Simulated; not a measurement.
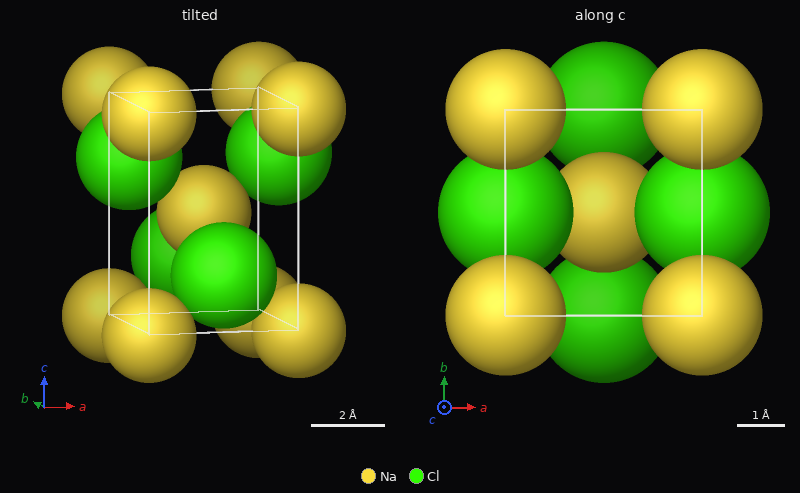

Shown here is a space-filling view of the crystal, taken slightly off an axis and along the c axis. The lines enclose the conventional unit cell; boundary atoms appear with their images.

NaCl, space group Imm2 (No. 44), a = 4.265 Å, b = 4.467 Å, c = 6.175 Å, α = 90.00°, β = 90.00°, γ = 90.00°. Origin of the cell: a structure type filled with these elements by a generator (whether the compound takes this form wasn't checked). The cell was then strained or its atoms displaced on purpose. A calculation with the program used it as input.

This one geometry was computed with an electronic-structure code (DFT, plane waves, PAW) at three levels of theory: HSE06, r2SCAN and PBE. It was relaxed with r2SCAN and then strained.

How does the band gap change with the level of theory?

Answer. PBE: a gap of 4.87 eV, direct; r2SCAN: a gap of 5.48 eV, direct; HSE06: a gap of 6.17 eV, direct.

Collect the results in a table.

Answer.
| level | cutoff (eV) | k-mesh of the run's cell | gap (eV) | pressure (GPa) |
| --- | --- | --- | --- | --- |
| HSE06 | 420 | 6×6×6 | 6.17 | 0.3 |
| r2SCAN | 500 | 8×8×8 | 5.48 | 0.0 |
| PBE | 420 | 8×8×8 | 4.87 | 0.7 |

Gaps are taken on the k-mesh, the band path or extra points of each run.

Wall times with 2 atoms in the input: PBE single point, 2.4 s; r2SCAN single point, 6.2 s; HSE06 single point, 46 s. They ran on 4 threads (processor not recorded). Each time covers all that its run computed. The program was a development build.
